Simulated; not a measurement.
**A series of single points on YbSb**

System: YbSb (2 atoms in the cell).
Method: DFT PBE+U, scalar-relativistic, plane waves, PAW, Ueff = 6 eV on Yb f, spin-polarised.

The 9 runs differ only in the geometry, by an even scaling of the cell at fixed fractional positions. The structure was built on a prototype by a generator; it need not be a known phase.

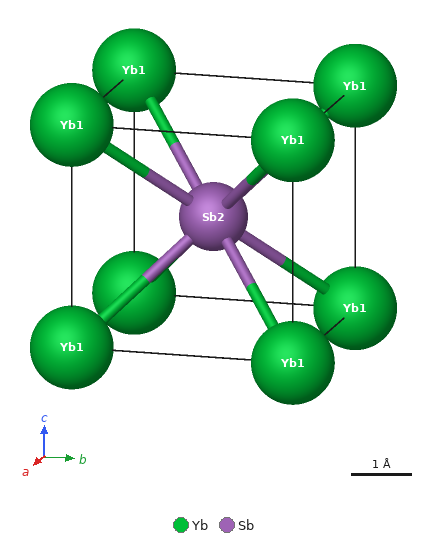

Figure 1. The structure of run 5 (ball-and-stick view of the cell of the calculation, seen slightly off an axis; atoms are numbered from 1 in the order of the input). An atom can appear more than once, as a periodic image.

## Input of run 5
```yaml
crystal:
  lattice:
    - [3.8710636076, 0.0, 0.0]
    - [0.0, 3.8710636076, 0.0]
    - [0.0, 0.0, 3.8710636076]
  atoms:
    - { symbol: Yb, position: [0.0, 0.0, 0.0], spin: 0.05 }
    - { symbol: Sb, position: [0.5, 0.5, 0.5] }
basis:
  ecutwfc: 420
  ecutrho_ratio: 4
kpoints:
  mp_grid: { grid: [8, 8, 8] }
hamiltonian:
  xc: pbe
  hubbard:
    sites:
      - { species: Yb, l: f, u_eff: 6.0, starting_ns: start.occupation_matrices }
    ns_hold: { iters: 6 }
scf:
  occupations: { method: gaussian, width: 0.05 }
  lower_state_search: "off"
output:
  forces: true
  stress: true
  eigenvalues: true
  populations: true
  hubbard: { sites: [{ species: Yb, l: f }] }
magnetization:
  spin_polarized: true
```

Command:
```bash
dft run input.yaml --threads 2 --pin off --max-ram 2662MiB --backend cpu --events-out ev --progress --plain --runs-dir out
```

Run 8 differs from it as follows:
```diff
-    - [3.8710636076, 0.0, 0.0]
-    - [0.0, 3.8710636076, 0.0]
-    - [0.0, 0.0, 3.8710636076]
+    - [3.9593591688, 0.0, 0.0]
+    - [0.0, 3.9593591688, 0.0]
+    - [0.0, 0.0, 3.9593591688]
```

## Results, with one run withheld

```csv
run,volume per atom (Å³),"free energy per atom, from the lowest run given (meV)",pressure (GPa)
1,26.111,45.60,5.56
2,27.409,12.71,2.68
3,27.844,6.54,1.87
4,28.424,1.58,0.89
5,29.004,0.00,0.00
6,29.152,0.10,−0.21
7,29.584,1.46,−0.79
8,31.034,?,?
9,31.905,32.22,−3.29
```

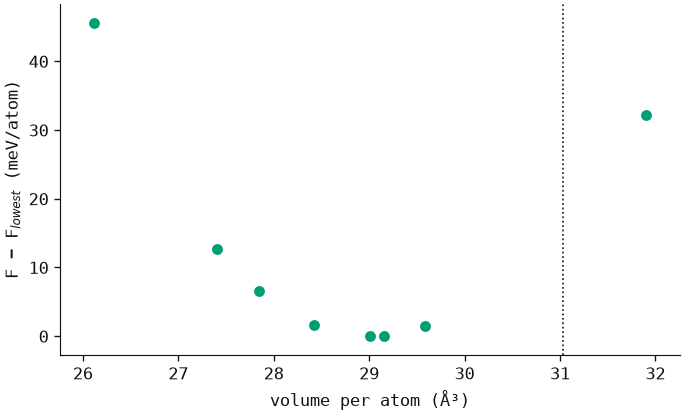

Figure 2. Free energy per atom of the runs given; the dotted line marks run 8.

What should run 8 give?

A cubic polynomial in V^(−2/3) (the Birch–Murnaghan form), fitted to the 8 runs given, misses them by at most 0.01 meV per atom. With x = V^(−2/3) − 0.10691 Å⁻², it reads F = 0.72569 + 1494.7 x + 7.6703e+05 x² + 1.0598e+06 x³ (meV per atom). At run 8 it gives 16.57 meV per atom, and the run itself gives 16.54. The slope of the fit gives a pressure −dF/dV of −2.46 GPa there, and the run prints −2.47 GPa. The fit has its minimum at 29.003 Å³ per atom, where V d²F/dV² gives 42.1 GPa: the bulk modulus at this level, since symmetry fixes the shape and the positions.

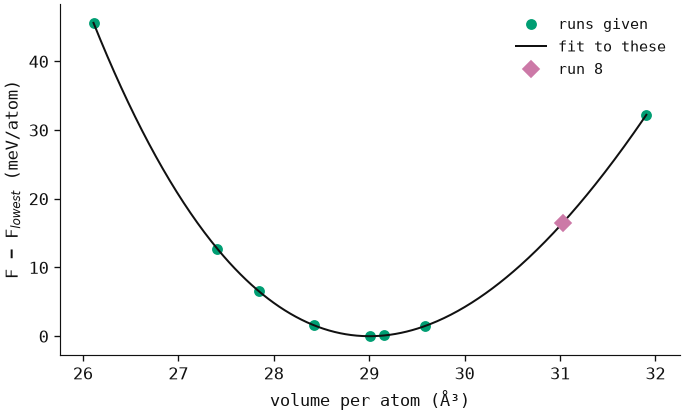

Figure 3. The fit and the withheld run.

## Output, shortened to warnings, some set-up lines, iterations and results (run 8)
```
WARN: the starting moments were not kept: the SCF closed with an absolute magnetisation of 9.8e-7 μB, where they sum to 0.05 μB in size (1 site). That is at most 0.1 of that sum. Measured as dr2_m measures the in/out step, that magnetisation stands 7.0e-14 eV from none, at or under the dr2_threshold of 1.0e-7 eV: it is no larger than a step whose dr2_m would equal this threshold. The system may …
Basis set: ecut = 420 eV, 1213 PW (Γ), exchange–correlation on 54×54×54 points (8 copies of the dense FFT grid, shifted against one another)
Symmetry: 48 space group operations
k-points: 35 of 512
Initial density: superposition of atomic densities (chi_scale 0.1, normalization cell)
[...]
SCF iter   1: F=—  HF=-20280.862314 eV  |F-HF|=—  |Δ(HF+E_count)|=         —  Δρ=2.17e-2 (↑1.77e-2 ↓2.17e-2)  dr2=7.61e-1  dr2_m=2.65e-3  M=0.002 μB ∫|m|=0.002 μB  β_m=0.30  …
SCF iter   2: F=—  HF=-20280.684247 eV  |F-HF|=—  |Δ(HF+E_count)|=   1.78e-1  Δρ=7.43e-3 (↑5.61e-3 ↓7.43e-3)  dr2=1.05e-1  dr2_m=1.29e-3  M=0.002 μB ∫|m|=0.002 μB  β_m=0.30  …
SCF iter   3: F=—  HF=-20280.678496 eV  |F-HF|=—  |Δ(HF+E_count)|=   5.75e-3  Δρ=6.99e-3 (↑5.30e-3 ↓6.99e-3)  dr2=8.68e-2  dr2_m=6.61e-4  M=0.001 μB ∫|m|=0.001 μB  β_m=0.30  …
SCF iter   4: F=—  HF=-20280.664448 eV  |F-HF|=—  |Δ(HF+E_count)|=   1.40e-2  Δρ=3.87e-3 (↑3.87e-3 ↓2.50e-3)  dr2=1.64e-2  dr2_m=3.31e-4  M=0.001 μB ∫|m|=0.001 μB  β_m=0.30  …
SCF iter   5: F=—  HF=-20280.667849 eV  |F-HF|=—  |Δ(HF+E_count)|=   3.40e-3  Δρ=2.56e-3 (↑2.56e-3 ↓1.57e-3)  dr2=7.02e-3  dr2_m=1.68e-4  M=0.001 μB ∫|m|=0.001 μB  β_m=0.30  …
[... 5 lines ...]
SCF iter  11: F=—  HF=-20280.670094 eV  |F-HF|=—  |Δ(HF+E_count)|=   1.35e-5  Δρ=2.10e-5 (↑2.10e-5 ↓8.29e-6)  dr2=5.66e-7  dr2_m=3.80e-8  M=0.000 μB ∫|m|=0.000 μB  β_m=0.58  …
SCF iter  12: F=—  HF=-20280.670094 eV  |F-HF|=—  |Δ(HF+E_count)|=   5.81e-7  Δρ=6.74e-6 (↑6.74e-6 ↓5.73e-6)  dr2=5.66e-8  dr2_m=3.71e-10  M=0.000 μB ∫|m|=0.000 μB  β_m=0.79  …
SCF iter  13: F=-20280.670095 eV  HF=-20280.670095 eV  |F-HF|=2.42e-9  |Δ(HF+E_count)|=   1.23e-7  Δρ=2.20e-6 (↑1.80e-6 ↓2.20e-6)  dr2=6.98e-9  dr2_m=9.04e-10  M=0.000 μB …
SCF iter  14: F=-20280.670095 eV  HF=-20280.670095 eV  |F-HF|=2.55e-10  |Δ(HF+E_count)|=   3.06e-9  Δρ=5.62e-7 (↑5.62e-7 ↓5.24e-7)  dr2=5.63e-10  dr2_m=1.03e-12  M=0.000 μB …
SCF 1 converged in 14 iterations: F = -20280.670095 eV  dr2 = 5.63e-10
SCF converged after 14 iterations
Magnetization: 0.0000 μB (19.5000 up, 19.5000 down)
Absolute magnetization: 0.0000 μB (∫|ρ↑−ρ↓|, with the PAW one-centre terms)
Spin contamination: 0.0000 ħ² per cell (⟨S²⟩ above its minimum at these occupations)
Per-site moments (μB) at R_I (Å): [(4.0248378502782e-8, 1.414423569441151), (5.612610338929944e-7, 1.414423569441151)]
Free energy (F): -20280.670095 eV
Harris-Foulkes:  -20280.670095 eV  (|F-HF|=2.55e-10)
Internal energy: -20280.668546 eV  (E = F + TS)
E sigma→0 (E₀):  -20280.669320 eV
Entropy (-TS):   -0.001549 eV (-0.774 meV/atom)
Fermi energy:    10.790294 eV
--- Per-component energies (eV) ---
  E_band       = -158.900771
  E_kinetic    = 557.125032
  E_local      = -7776.022167  (includes V_loc(G=0)·N_el)
  E_nonlocal   = 926.586485
  E_hartree    = 3431.834247
  E_xc         = -299.724708
  E_vxc        = -296.992209  (∫ρ·V_xc dr)
  E_hubbard    = 0.123013  (on-site DFT+U / exact-exchange correction)
  E_vhub       = -41.630352  (the Hubbard potential's part of the band-sum identity)
  E_paw        = -11937.935375  (= ΣΔE_a)
  E_vpaw       = -391.634819  (= ΣTr[D̂ρ^β])
  E_aug_tail   = 0.000001  (compensation charges beyond the density's cutoff)
  E_ewald      = -5182.655074
  E_smearing   = -0.001549  (= −TS)
  E_closure    = 0.000000  (closes the sum)
  Σ components = -20280.670095   (vs F -20280.670095, Δ=0.00e0)
--- Specified on-site occupations, and those of the state reported ---
  electrons in the specified blocks: 13.9552 specified, 13.9588 found
  site 0 (l=f) ↑: largest change of an orbital's occupation 0.0007; electrons 6.9776 specified, 6.9794 found; spectral distance 0.0009
  site 0 (l=f) ↓: largest change of an orbital's occupation 0.0007; electrons 6.9776 specified, 6.9794 found; spectral distance 0.0009
--- Forces (eV/Å), atoms counted from 1 ---
  atom   1  Yb     0.00000000     0.00000000    -0.00000000
  atom   2  Sb     0.00000000    -0.00000000    -0.00000000
  max |Σ_I F_I| component: 4.63e-29 eV/Å
--- Stress (GPa, compression-positive) ---
       -2.468277       0.000000       0.000000
        0.000000      -2.468277       0.000000
        0.000000       0.000000      -2.468277
  P = ⅓ Tr σ = -2.4683 GPa (-24.683 kbar)
Occupation matrices written to [file]
--- Löwdin populations: 2 sites ---
  site symbol       q [e]    m [muB]
     0     Yb     23.9874     0.0000
     1     Sb     14.9623     0.0000
  spilling = 0.001288 (of n_electrons = 39.000000)
--- Occupation matrices: 1 shell (run DFT+U table (all-electron-ortho-atomic); ε = 2.27e-5) ---
  Yb0 f_4F: site group Oh (m-3m)
[...]
```

Warnings of the run: some starting moments were not kept. DFT+U on an f shell has many self-consistent states, and spin–orbit coupling is left out here.

Cost: 9 timed runs behind this (PBE+U single point; inputs of 2 atoms) took 3 to 3.6 s of wall time each (median 3.4 s), on 2 threads of Intel Xeon 6975P-C (Granite Rapids). The hosts were shared with other jobs. The program was a development build.
